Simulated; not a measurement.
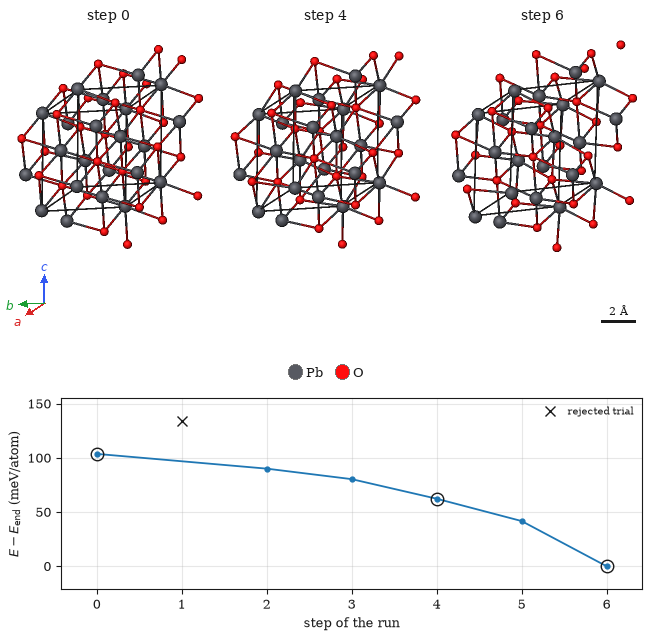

Frames of a relaxation of a crystal of PbO (built on the CuPt (L1_1)_166 type) (coarse preliminary run), marked on the history of the run. The picture is a ball-and-stick view of the cell of the calculation, reduced to other axes, seen from a free direction. Lengths and directions refer to the drawn axes.

Computed with DFT PBE, scalar-relativistic, plane waves, PAW.

Input file:
```yaml
crystal:
  lattice:
    - [2.5881798082, 2.6539325295, -0.0006409645]
    - [2.630632089, -2.6976667392, 5.3079957226]
    - [2.5787022596, -2.6431730519, -5.2547839643]
  atoms:
    - { symbol: Pb, position: [0.5032895447, 0.999778968, 0.5082135473] }
    - { symbol: Pb, position: [0.0047229412, 0.5036272614, 0.5102220061] }
    - { symbol: Pb, position: [0.0060513008, -0.0059021648, 0.9926949145] }
    - { symbol: Pb, position: [0.516789737, 0.5037253673, 0.0028066098] }
    - { symbol: O, position: [6.81099e-05, 0.2421312871, 0.7479400993] }
    - { symbol: O, position: [0.4990545503, 0.7451634761, 0.7498086594] }
    - { symbol: O, position: [0.476557945, 0.2653388942, 0.2468017676] }
    - { symbol: O, position: [-0.006534129, 0.7461369108, 0.241512396] }
basis:
  ecutwfc: 420
kpoints:
  mp_grid: { grid: [6, 4, 4] }
hamiltonian:
  xc: pbe
scf:
  occupations: { method: gaussian, width: 0.1 }
output:
  forces: true
  stress: true
  eigenvalues: true
relax:
  adjacent_minimum: "off"
  f_tol: 0.015
  max_steps: 120
  cell: { stress_tol: 0.15 }
```

Run as
```bash
dft run input.yaml --threads 1 --pin off --max-ram 2560MiB --backend cpu --events-out ev --progress --plain --runs-dir out
```

### What happens along the run?

The run was cut off at its time limit before the relaxation converged, so the last structure is only a point on the way. The largest move relative to the cell is that of O6, 0.61 Å along [1 1 −2]. By element the largest moves are O 0.61 Å, Pb 0.16 Å. The volume changes by +4.4 %, with a 3.707 → 3.701 Å (−0.2 %), b 6.423 → 6.508 Å (+1.3 %), c 6.509 → 6.899 Å (+6.0 %), α 109.5° → 113.4°, β 90.8° → 90.4°, γ 90.8° → 88.3°. Near-neighbour distances that change, for instance: Pb4–O6 2.612 → 3.432 Å, Pb3–O8 2.624 → 3.378 Å, Pb2–O5 2.639 → 3.332 Å, Pb2–O8 2.701 → 2.251 Å. Among the angles between lasting bonds that change: Pb1–O6–Pb3 88.2° → 104.4°, Pb1–O5–Pb3 89.3° → 104.8°, O5–Pb1–O6 91.4° → 78.2°. The space group stays P1 (No. 1). The energy falls by 104 meV per atom in 5 accepted moves (6 points after the start). Largest force component: 0.47 eV/Å at the start, 0.47 eV/Å at the end. The pressure goes from 0.27 to 0.06 GPa. The line search rejected the trial step at point 1 of the run, counted from 0. From step 0 to 4: O6 moves most (0.35 Å), volume +0.7 %, energy −41.4 meV per atom. From step 4 to 6: O atoms move most (0.28 Å), volume +3.6 %, energy −62.3 meV per atom.

| step | E − E(0), meV/atom | largest force component, eV/Å | pressure, GPa | volume, Å³/atom | note |
| --- | --- | --- | --- | --- | --- |
| 0 | 0.00 | 0.4744 | 0.27 | 18.252 |  |
| 1 | 30.36 | 1.3124 | 0.87 | 18.208 | rejected |
| 2 | -13.62 | 0.3086 | -0.04 | 18.278 |  |
| 3 | -23.30 | 0.3285 | -0.12 | 18.299 |  |
| 4 | -41.37 | 0.5118 | 0.00 | 18.383 |  |
| 5 | -61.97 | 0.8646 | 1.24 | 18.609 |  |
| 6 | -103.68 | 0.4708 | 0.06 | 19.054 |  |

Timing: the PBE cell relaxation behind this (8 atoms in its input) was stopped at its time limit after 5.4 min of wall time on one thread of Arm Neoverse V1, with a peak memory of 0.51 GiB. The host was shared with other jobs. The program was a development build.
